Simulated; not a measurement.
**Mg₂Sn: single-point calculation**

The run: single-point calculation of Mg₂Sn (Fm-3m, 3 atoms in the cell). Method and program: DFT, r2SCAN, plane waves, PAW, no spin polarisation.

The structure was built on a prototype by a generator. The geometry comes from this level: r2SCAN (a point of a series of strains). It belongs to a series of runs on one base structure; here: hydrostatic strain -2.0%. Figures and captions count atoms from 1; the log counts them from 0 in places.

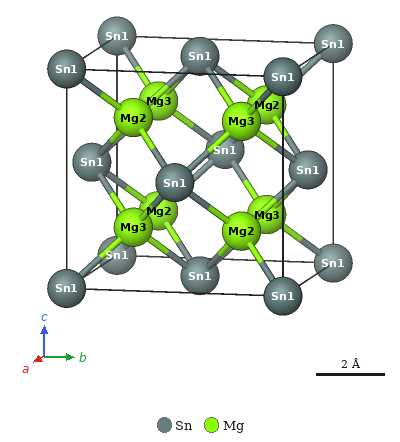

Figure 1. The structure (ball-and-stick view of the cell 4 times as large as that of the calculation, set on its symmetry axes, seen slightly off an axis; atoms are numbered from 1 in the order of the input). An atom can appear more than once, as a periodic image.

## Summary

```tsv
quantity	value
outcome	converged
space group (tolerance 0.01 Å)	Fm-3m (225)
electrons treated	34
free energy	−9892.1732 eV
Fermi energy	7.710 eV
band gap	0.30 eV
pressure	3.17 GPa
largest force (length of the vector)	under 0.001 eV/Å
hardware	2 threads of AMD EPYC (Zen 3), 1656 GiB of memory available, shared host
wall time	2.2 s (CPU time 4.1 s)
peak memory	0.55 GiB
```

## Input
```yaml
crystal:
  lattice:
    - [0.0, 3.3123365764, 3.3123365764]
    - [3.3123365764, 0.0, 3.3123365764]
    - [3.3123365764, 3.3123365764, 0.0]
  atoms:
    - { symbol: Sn, position: [0.0, 0.0, 0.0] }
    - { symbol: Mg, position: [0.25, 0.25, 0.25] }
    - { symbol: Mg, position: [0.75, 0.75, 0.75] }
kpoints:
  mp_grid: { grid: [6, 6, 6] }
  band_path:
    path:
      - [0.0, 0.0, 0.0]
      - [0.5, 0.0, 0.5]
      - [0.625, 0.25, 0.625]
      - [0.375, 0.375, 0.75]
      - [0.5, 0.5, 0.5]
      - [0.5, 0.25, 0.75]
      - [0.0, 0.5, 0.5]
    npoints: 1
hamiltonian:
  xc: r2scan
scf:
  occupations: { method: fermi_dirac, width: 0.02 }
  n_extra_bands: 4
output:
  forces: true
  stress: true
  eigenvalues: true
  write_density: true
  write_potential: true
  elf: true
  volumetric_format: npy
```

Run as:
```bash
dft run input.yaml --threads 2 --pin off --max-ram 29491MiB --backend cpu --events-out ev --progress --plain --runs-dir out
```

## Log
```
scf.n_extra_bands = 4 over 17 filled bands (N_el = 34.0): the run solves 21 bands
Engine: dft, x86_64-unknown-linux-gnu
Pseudopotentials: kind: paw
Pseudopotential: Sn, paw, valence charge 14, recommended cutoff 500 eV (meta_gga), Sn.paw
Pseudopotential: Mg, paw, valence charge 10, recommended cutoff 500 eV (meta_gga), Mg.paw
Functional definition: r2SCAN
  parameter k0 = 0.174
  parameter k1 = 0.065
  parameter a1 = 4.9479
  exchange = r2scan_x(k0 = k0, k1 = k1, a1 = a1)
  correlation = r2scan_c
Crystal: 3 atoms, lattice volume = 72.683 Å³
Basis set: ecut = 500 eV, 1837 PW (Γ), exchange–correlation on 144×144×144 points (64 copies of the dense FFT grid, shifted against one another)
Bands: 21, of which v1, the nominal top of the filled ones, is band 17 counted from 1 (16 counted from 0)
Symmetry: 48 space group operations
Space group: Fm-3m (ITA 225), of the structure as read, at distance tolerance 4.2e-5 Å
k-points: 16 of 216
Non-local potential: Sn, projectors of the file, l = 0: 2, l = 1: 2, l = 2: 2, l = 3: 2
Non-local potential: Mg, projectors of the file, l = 0: 3, l = 1: 2, l = 2: 1
PAW form: soft (Blöchl's): semilocal exchange-correlation on the pseudo side does not see the compensation charge
PAW frozen core: Sn, regenerated for the run's functional (the file was generated under x = pbe(κ = 0.804, μ = 0.2195149727645171), c = pbe(β = 0.06672455060314922))
PAW frozen core: Mg, regenerated for the run's functional (the file was generated under x = pbe(κ = 0.804, μ = 0.2195149727645171), c = pbe(β = 0.06672455060314922))
PAW one-centre angular grid: Sn, 590 points (default); XC on 249 of its mesh's 2787 points in the sphere
PAW one-centre angular grid: Mg, 302 points (default); XC on 224 Gauss nodes
Initial density: superposition of atomic densities (neutral atoms: chi_scale 0, normalization atom), corrected by the library's trained network
Initial wavefunctions: pseudopotential atomic-orbital guess
Functional: x = r2scan, c = r2scan; τ floored in thin density (d = 2e-4 eV/Å³)
SCF iter   1: F=—  HF=-9892.144066 eV  |F-HF|=—  |Δ(HF+E_count)|=         —  Δρ=5.90e-3  dr2=1.02e-2  dr2_τ=6.77e-3  ethr=1.77e-3  ⟨swp⟩=6.1  Hψ=1660  notcnv=0
preconditioner: auto → none  [insulator: Δε(μ)=0.224 eV  Ē_g=7.532 eV  σ=0.020 eV  W_gap=0.99  n_scr=14 (ndim 8)  ℏωp=12.3 eV  f_vac=0.037  D(μ)=0.01/eV (n_scr^D=0)  ε∞_Penn≈3.7]
SCF iter   2: F=—  HF=-9892.172829 eV  |F-HF|=—  |Δ(HF+E_count)|=   2.88e-2  Δρ=1.87e-3  dr2=1.59e-3  dr2_τ=5.19e-5  ethr=2.99e-5  ⟨swp⟩=2.9  Hψ=848  notcnv=0
SCF iter   3: F=—  HF=-9892.173186 eV  |F-HF|=—  |Δ(HF+E_count)|=   3.57e-4  Δρ=3.68e-4  dr2=1.10e-4  dr2_τ=4.02e-6  ethr=4.68e-6  ⟨swp⟩=2.0  Hψ=672  notcnv=0
SCF iter   4: F=—  HF=-9892.173219 eV  |F-HF|=—  |Δ(HF+E_count)|=   3.29e-5  Δρ=1.11e-4  dr2=8.34e-6  dr2_τ=1.13e-7  ethr=3.24e-7  ⟨swp⟩=2.0  Hψ=480  notcnv=0
SCF iter   5: F=—  HF=-9892.173217 eV  |F-HF|=—  |Δ(HF+E_count)|=   1.84e-6  Δρ=1.74e-5  dr2=2.14e-7  dr2_τ=9.34e-9  ethr=2.45e-8  ⟨swp⟩=2.0  Hψ=480  notcnv=0
SCF iter   6: F=-9892.173217 eV  HF=-9892.173217 eV  |F-HF|=1.09e-8  |Δ(HF+E_count)|=   1.84e-7  Δρ=3.73e-6  dr2=4.25e-9  dr2_τ=4.03e-10  ethr=2.94e-10  ⟨swp⟩=9.8  Hψ=2291  notcnv=0
SCF 1 converged in 6 iterations: F = -9892.173217 eV  dr2 = 4.25e-9
  greatest PAW one-centre occupation: 1.000 electrons in one spin orbital (limit 2), on the Mg atom at site 2 (counted from 0), in its partial waves of l = 0
NSCF: frozen V_eff on 7 k-points
SCF converged after 6 iterations
Free energy (F): -9892.173217 eV
Harris-Foulkes:  -9892.173217 eV  (|F-HF|=1.09e-8)
Internal energy: -9892.173212 eV  (E = F + TS)
E sigma→0 (E₀):  -9892.173215 eV
Entropy (-TS):   -0.000005 eV (-0.002 meV/atom)
Fermi energy:    7.709529 eV
--- Per-component energies (eV) ---
  E_band       = -842.688170
  E_kinetic    = 340.147841
  E_local      = -4306.082300  (includes V_loc(G=0)·N_el)
  E_nonlocal   = 159.093911
  E_hartree    = 1795.462176
  E_xc         = -429.164857
  E_vxc        = -183.840148  (∫ρ·V_xc dr)
  E_paw        = -4754.136016  (= ΣΔE_a)
  E_vpaw       = -454.743959  (= ΣTr[D̂ρ^β])
  E_aug_tail   = -0.000003  (compensation charges beyond the density's cutoff)
  E_vtau       = 11.812271  (kinetic-family band-sum trace: ∫τ·v_τ [+ j·A + Jᵃ·Aᵃ] dr)
  E_ewald      = -2698.176868
  E_core_change = 0.682904  (= ΣΔE_core)
  E_smearing   = -0.000005  (= −TS)
  E_closure    = 0.000000  (closes the sum)
  Σ components = -9892.173217   (vs F -9892.173217, Δ=0.00e0)
--- Forces (eV/Å), atoms counted from 1 ---
  atom   1  Sn    -0.00000000     0.00000000    -0.00000000
  atom   2  Mg     0.00000000     0.00000000     0.00000000
  atom   3  Mg     0.00000000    -0.00000000     0.00000000
  max |Σ_I F_I| component: 1.30e-16 eV/Å
--- Stress (GPa, compression-positive) ---
        3.169199       0.000000      -0.000000
       -0.000000       3.169199       0.000000
       -0.000000      -0.000000       3.169199
  P = ⅓ Tr σ = 3.1692 GPa (31.692 kbar)
--- Band table (eV; the first three rows and the last of 16) ---
  k-point 0: bands = ["-71.8587", "-71.8570", "-36.9620", "-36.9620", "-36.9620", "-36.9523", "-36.9523", "-36.9523", "-13.9714", "-13.9714", "-13.9714", "-13.9199", "-13.9199", "-2.2242", "7.5589", "7.5589", "7.5589", "9.9505", "10.0706", "10.0706", "10.0706"]
  k-point 1: bands = ["-71.8586", "-71.8571", "-36.9614", "-36.9614", "-36.9614", "-36.9530", "-36.9530", "-36.9530", "-13.9712", "-13.9702", "-13.9702", "-13.9198", "-13.9198", "-1.9726", "5.6745", "7.2374", "7.2374", "9.6085", "10.5334", "10.5334", "11.8675"]
  k-point 2: bands = ["-71.8583", "-71.8574", "-36.9597", "-36.9596", "-36.9596", "-36.9550", "-36.9548", "-36.9548", "-13.9709", "-13.9678", "-13.9678", "-13.9193", "-13.9193", "-1.3020", "3.4565", "6.8122", "6.8122", "9.1214", "10.3638", "10.3638", "12.5491"]
  k-point 15: bands = ["-71.8580", "-71.8577", "-36.9641", "-36.9634", "-36.9601", "-36.9543", "-36.9512", "-36.9507", "-13.9730", "-13.9653", "-13.9614", "-13.9219", "-13.9164", "-0.1576", "3.0646", "4.1820", "4.7508", "9.4550", "9.6287", "12.7503", "12.7843"]
```

## File bands.tsv
```
# k_distance	band_0	band_1	band_2	band_3	band_4	band_5	band_6	band_7	band_8	band_9	band_10	band_11	band_12	band_13	band_14	band_15	band_16	band_17	band_18	band_19	band_20
# fermi_ev = 7.709529
# lock_threshold_ev = 1e-6
# [0, 0, 0] at k_distance = 0.000000
# [0.5, 0, 0.5] at k_distance = 0.948452
# [0.625, 0.25, 0.625] at k_distance = 1.283781
# [0.375, 0.375, 0.75] at k_distance = 1.864587
# [0.5, 0.5, 0.5] at k_distance = 2.445392
# [0.5, 0.25, 0.75] at k_distance = 3.116049
# [0, 0.5, 0.5] at k_distance = 4.176451
# levels_relative_to = fermi_ev
# free_energy_ev = -9892.173217
# largest_residual_norms_ev = 4.093e-4 4.604e-4 5.778e-4 4.892e-4 6.593e-4 4.922e-4 6.404e-4 5.535e-4 8.680e-4 8.759e-4 1.073e-3 9.693e-4 9.615e-4 2.712e-3 2.859e-3 1.147e-3 1.843e-3 2.423e-3 6.434e-4 1.188e-3 1.792e-3
0.000000	-79.568244	-79.566533	-44.671543	-44.671543	-44.671543	-44.661838	-44.661838	-44.661838	-21.680926	-21.680926	-21.680926	-21.629478	-21.629478	-9.933711	-0.150605	-0.150605	-0.150605	2.240960	2.361070	2.361070	2.361070
0.948452	-79.567659	-79.567085	-44.673897	-44.672581	-44.672581	-44.660943	-44.660943	-44.659940	-21.686332	-21.670969	-21.670969	-21.632798	-21.624637	-7.897160	-5.042880	-2.455446	-2.455446	0.152233	0.201602	7.919809	8.042814
1.283781	-79.567497	-79.567268	-44.673524	-44.671116	-44.671010	-44.662515	-44.662491	-44.660231	-21.682470	-21.673867	-21.672382	-21.631127	-21.626225	-7.928519	-4.594533	-3.944177	-2.096119	0.568902	2.934956	5.770050	6.061713
1.864587	-79.567497	-79.567268	-44.673524	-44.671116	-44.671010	-44.662515	-44.662491	-44.660231	-21.682470	-21.673867	-21.672382	-21.631127	-21.626225	-7.928519	-4.594533	-3.944177	-2.096119	0.568902	2.934956	5.770050	6.061713
2.445392	-79.567391	-79.567387	-44.667085	-44.666751	-44.666737	-44.666737	-44.666711	-44.666711	-21.680338	-21.676205	-21.676205	-21.628466	-21.628466	-8.485340	-5.319745	-1.057104	-1.057104	1.243229	2.385486	2.385486	4.506156
3.116049	-79.567389	-79.567389	-44.673368	-44.673117	-44.666768	-44.666768	-44.660529	-44.660360	-21.678699	-21.678699	-21.670970	-21.630755	-21.626617	-7.856854	-4.162728	-4.162728	-3.085591	2.833157	3.414159	3.414159	3.718014
4.176451	-79.567659	-79.567085	-44.673897	-44.672581	-44.672581	-44.660943	-44.660943	-44.659940	-21.686332	-21.670969	-21.670969	-21.632798	-21.624637	-7.897160	-5.042880	-2.455446	-2.455446	0.152233	0.201602	7.919809	8.042814
```

## File rho_z.tsv
```
# z_ang	rho[e/angstrom^3]
# format = dft-planar-average/11
# lattice	0.000000000	3.312336576	3.312336576
# lattice	3.312336576	0.000000000	3.312336576
# lattice	3.312336576	3.312336576	0.000000000
# sites	3
# site	50	0.000000000	0.000000000	0.000000000
# site	12	1.656168288	1.656168288	1.656168288
# site	12	4.968504865	4.968504865	4.968504865
0.000000	7.600572e-1
0.130121	7.306126e-1
0.260242	6.527702e-1
0.390363	5.563186e-1
0.520483	4.836794e-1
0.650604	4.746147e-1
0.780725	5.436131e-1
0.910846	6.634034e-1
1.040967	7.717993e-1
1.171088	8.038720e-1
1.301209	7.298955e-1
1.431330	5.723025e-1
1.561450	3.892291e-1
1.691571	2.374126e-1
1.821692	1.426653e-1
1.951813	9.748460e-2
2.081934	8.019787e-2
2.212055	7.403681e-2
2.342176	7.235857e-2
2.472297	7.403681e-2
2.602417	8.019787e-2
2.732538	9.748460e-2
2.862659	1.426653e-1
2.992780	2.374126e-1
3.122901	3.892291e-1
3.253022	5.723025e-1
3.383143	7.298955e-1
3.513263	8.038720e-1
3.643384	7.717993e-1
3.773505	6.634034e-1
3.903626	5.436131e-1
4.033747	4.746147e-1
4.163868	4.836794e-1
4.293989	5.563186e-1
4.424110	6.527702e-1
4.554230	7.306126e-1
```

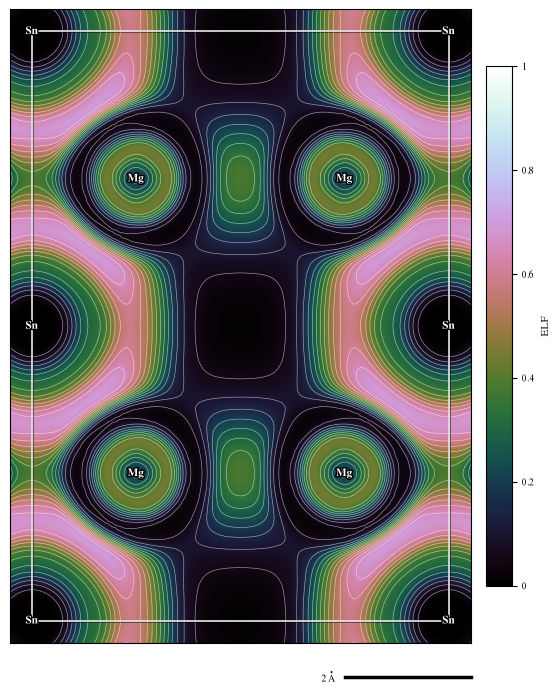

Figure 2. ELF on the (101) plane of the conventional cell. The section cuts through Sn and Mg sites. Mg–Sn (2.87 Å): the ELF is about 0.70 at the midpoint. The fields are those of the smooth PAW valence density.

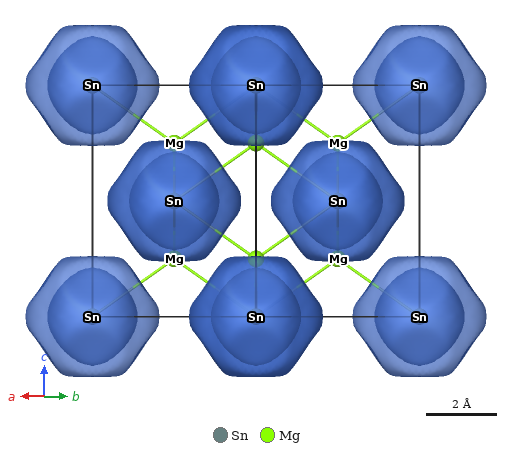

Figure 3. Isosurface of the ELF at 0.55 (blue), seen along [110]. Only the valence region is drawn (cores and ρ < 0.01 e/Å³ removed). Sticks mark near contacts. The outline is the cell set on symmetry axes. Profiles from the grid: Mg–Sn (2.87 Å): the ELF is about 0.70 at the midpoint.
